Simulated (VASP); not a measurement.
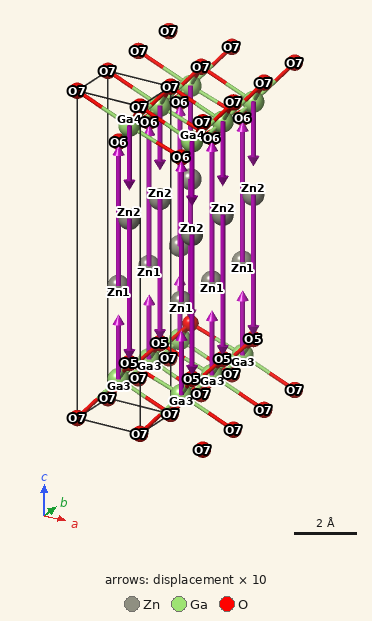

This is a relaxation of a crystal of Zn$_{2}$Ga$_{2}$O$_{3}$ (a generated structure, set up in P-3m1). The starting structure is drawn; purple arrows show the displacements (the part carried along by the change of the cell is left out), magnified 10 times.

The picture is a ball-and-stick view of the cell of the calculation, repeated 2 × 3 × 1 with one cell outlined, seen slightly off an axis.

The run lets cell and atoms move.

Level of theory: Kohn-Sham DFT of a periodic cell, PBE, VASP PAW PBE potentials, recommended in VASP 6.6.1.

Input
```
PREC = Normal ; ENCUT = 520
EDIFF = 1E-4 ; ISMEAR = 0
SIGMA = 0.15 ; LREAL = False
LASPH = True ; NELM = 60
ALGO = Fast ; ISIF = 3
LWAVE = False ; LCHARG = False
GGA = PE ; IBRION = 2
NSW = 24 ; EDIFFG = -0.08
```

Command:
```bash
cat potpaw_PBE.64/Zn/POTCAR potpaw_PBE.64/Ga_d/POTCAR potpaw_PBE.64/O/POTCAR > POTCAR
mpirun -np 1 vasp_std > vasp.out
```

> What happened in the run?

Over 15 geometry steps the energy falls by 2.708 eV per cell of the calculation. The largest force component goes from 5 to 0.029 eV/Å. Pressure: 10.65 GPa at the start and 0.28 GPa at the end. The largest moves relative to the cell, 0.47 Å, are those of Zn1 and Zn2. Zn2 goes along −c. By element the largest moves are Zn 0.47 Å, Ga 0.21 Å, O 0.09 Å. The drawn cell changes as follows: a = b 3.080 → 2.996 Å (−2.7 %), c 10.850 → 12.620 Å (+16.3 %); the volume changes by +10.1 %. Near-neighbour distances that change, for instance: Ga3–O7 2.055 → 2.234 Å, Ga3–O5 2.003 → 1.893 Å. Among the angles between lasting bonds that change: Ga3–O7–Ga3 97.1° → 84.2°, O7–Ga4–O7 97.1° → 84.2°, Ga3–O7–Ga4 82.9° → 95.8°. The space group stays P-3m1 (No. 164). The volume changes by over a tenth within one run on a fixed set of plane waves, so the end point should be relaxed again from the new cell. It ran on 1 thread of Intel(R) Xeon(R) 6975P-C (Granite Rapids) (shared host).

Limits of the set-up: without a dispersion correction the spacing of layers or molecules that only dispersion holds together is unreliable.

The PBE cell relaxation behind this (7 atoms in its input) took 2 min on one MPI rank of Intel Xeon 6975P-C (Granite Rapids). The machine was shared with other jobs, which can slow a run.
